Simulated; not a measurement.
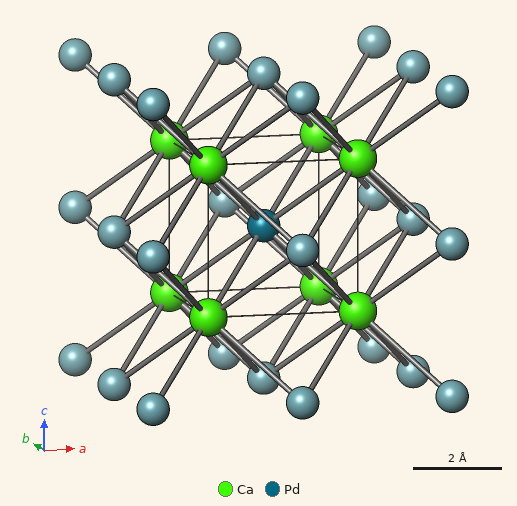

Structure drawing (ball-and-stick), viewed slightly off an axis. Thin lines show the conventional unit cell, with boundary atoms drawn in all their periodic places. Periodic images bonded to atoms of the box are shown as well, in fainter colours. Cell: a = 3.54 Å, b = 3.54 Å, c = 3.54 Å, α = 90.00°, β = 90.00°, γ = 90.00°.

The structure comes from a structure type filled with these elements by a generator (whether the compound takes this form wasn't checked). Earlier steps of the study may have refined or changed the cell and positions. It went into a calculation with the program.

Question: Write a short crystallographic description.

Answer: The structure is one of CaPd. Its lattice is primitive cubic, its space group Pm-3m (No. 221). The structure is of the kind named caesium chloride (CsCl, B2) type. With Z = 1, the cell contains 1 Ca, 1 Pd. About every Ca there are eight Pd in a cubic arrangement at about 3.1 Å. The Pd atoms are each bonded to eight Ca in a cubic arrangement at about 3.1 Å. The bonds build a three-dimensional framework.

Electronic-structure method: DFT PBE, scalar-relativistic, plane waves, PAW. Parameters: a 420 eV plane-wave basis, the zone sampled with 16×16×16 points, Gaussian smearing of 0.1 eV, no spin polarisation.

Question: How large a gap does the method give, if there is one?

Answer: A metal: bands cross the Fermi level.

Question: How are the electrons shared out in a Bader analysis?

Answer: Ca +1.28 e; Pd -1.28 e.

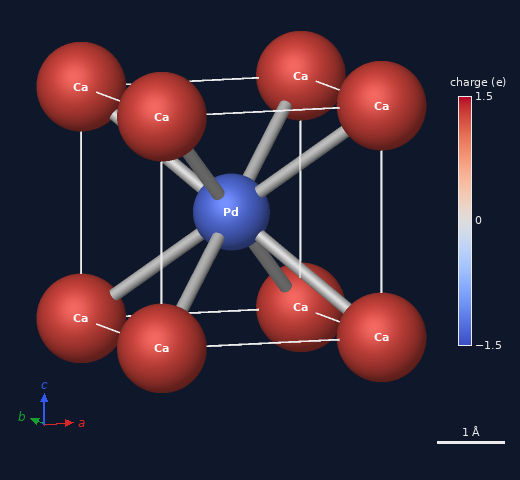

The atoms coloured by those charges. The run's cell of 2 atoms is drawn.

Question: Do the forces and the stress vanish for this geometry?

Answer: Yes. All forces vanish to within 0.01 eV/Å. The pressure is 0.0 GPa, close to zero.

Timing: the PBE single point behind this (2 atoms in its input) took 41 s on one thread of Arm Neoverse V1, with a peak memory of 0.64 GiB. Launch command: `dft run input.yaml --threads 1 --pin off --max-ram 2048MiB --backend cpu --events-out ev --progress --plain --runs-dir out`. The host was shared, and the program was a development build.
